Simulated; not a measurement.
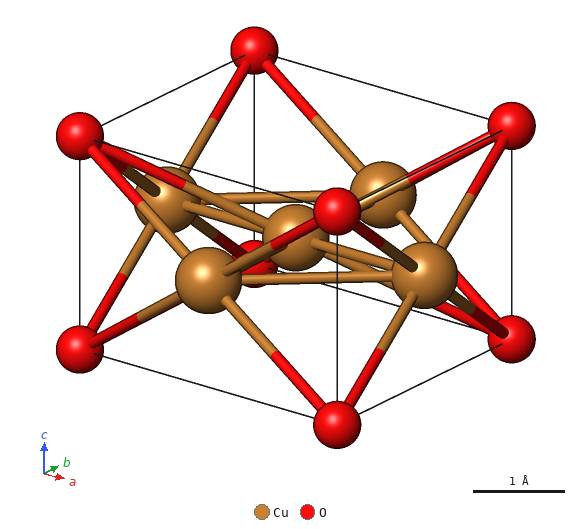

The crystal in a ball-and-stick representation, seen slightly off an axis. Atoms at the boundary of the conventional unit cell (the box) are drawn once for each face, edge or corner they touch. Cell: a = 4.78 Å, b = 4.78 Å, c = 2.40 Å, α = 90.00°, β = 90.00°, γ = 120.00°.

It goes back to a random cell made by a generator, so it need not be a real form of the compound. Earlier steps of the study may have refined or changed the cell and positions. It went into a calculation with the program.

Question: Describe the crystal.

Answer: Its composition is Cu₃O. The symmetry is that of P6/mmm (No. 191), on a primitive hexagonal lattice. Counting shared atoms by their share gives 3 Cu, 1 O, or 4 atoms. Neighbours within bonding distance: Cu 10 and O 12.

Theory: DFT PBE, scalar-relativistic, plane waves, PAW. Numerical settings: a 420 eV plane-wave basis, a 12×12×18 k-point grid, Gaussian smearing of 0.1 eV, no spin polarisation.

Question: Classify it as metallic or gapped, with the value.

Answer: No gap: in this calculation bands cross the Fermi level.

Question: Predict the Bader charges.

Answer: Cu +0.23 e; O -0.69 e.

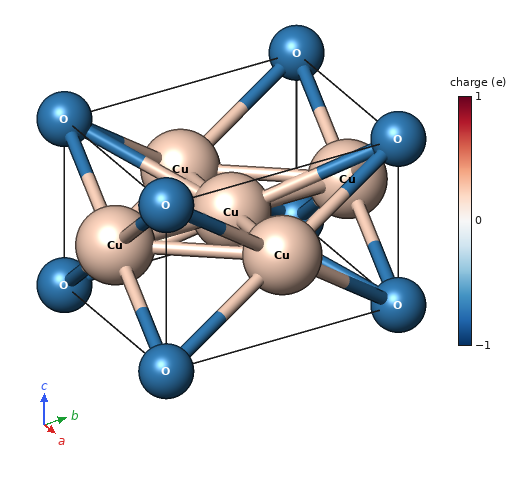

The atoms coloured by those charges. The run's cell of 4 atoms is drawn.

Question: Does the calculation find this structure at rest?

Answer: Yes. All forces vanish to within 0.01 eV/Å. The pressure is 0.0 GPa, close to zero.

Timing: the PBE single point behind this (4 atoms in its input) took 77 s on one thread of Arm Neoverse V2, with a peak memory of 0.62 GiB. Command: `dft run input.yaml --threads 1 --pin off --max-ram 2560MiB --backend cpu --events-out ev --progress --plain --runs-dir out`. The host was shared, and the program was a development build.
